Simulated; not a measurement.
System: antifluorite-type Be₂C, space group Fm-3m, 3 atoms in the primitive cell, relaxed with r2SCAN.

```cif
data_structure
_symmetry_space_group_name_H-M 'P 1'
_symmetry_Int_Tables_number 1
_cell_length_a 3.0554
_cell_length_b 3.0554
_cell_length_c 3.0554
_cell_angle_alpha 60.000
_cell_angle_beta 60.000
_cell_angle_gamma 60.000
_cell_volume 20.17
loop_
_atom_site_label
_atom_site_type_symbol
_atom_site_fract_x
_atom_site_fract_y
_atom_site_fract_z
_atom_site_occupancy
C1 C 0.00000 0.00000 0.00000 1
Be1 Be 0.25000 0.25000 0.25000 1
Be2 Be 0.75000 0.75000 0.75000 1
```

Level of theory: PBE, built-in PAW set, no spin polarisation, no spin-orbit coupling, 10×10×10 k mesh, 420 eV cutoff.

What does the calculation give for the electronic structure? The path is Γ–X–U|K–Γ–L–W–X.

The bands leave a gap. The gap along this path is 1.17 eV and indirect, from the valence-band top at Γ to the conduction-band bottom at X; the smallest direct gap is 4.15 eV, at Γ. Three bands meet at the valence-band top at Γ: it is triply degenerate (spin aside).

LDA, GGA and most meta-GGA functionals understate gaps. The cell was built by a generator and needn't be a form met in nature.

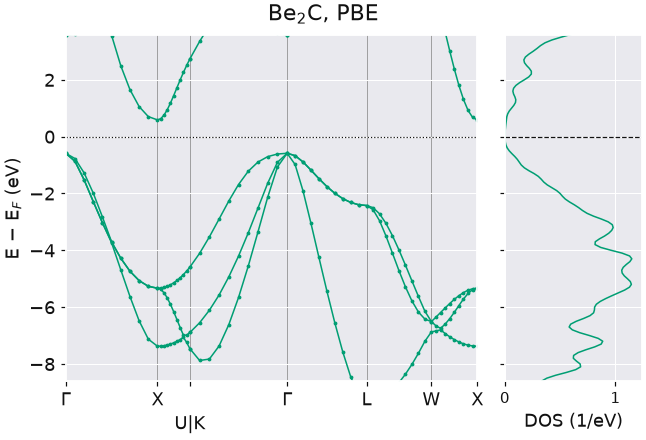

Band structure and density of states. Energies are counted from the Fermi level. The DOS curve is built from the levels of the k mesh with Gaussians 0.55 eV wide, which also blur the band edges; ripples of that width can come from the mesh.

The PBE band structure behind this (3 atoms in its input) took 0.44 s of wall time on 2 threads (processor not recorded). The program was a development build.
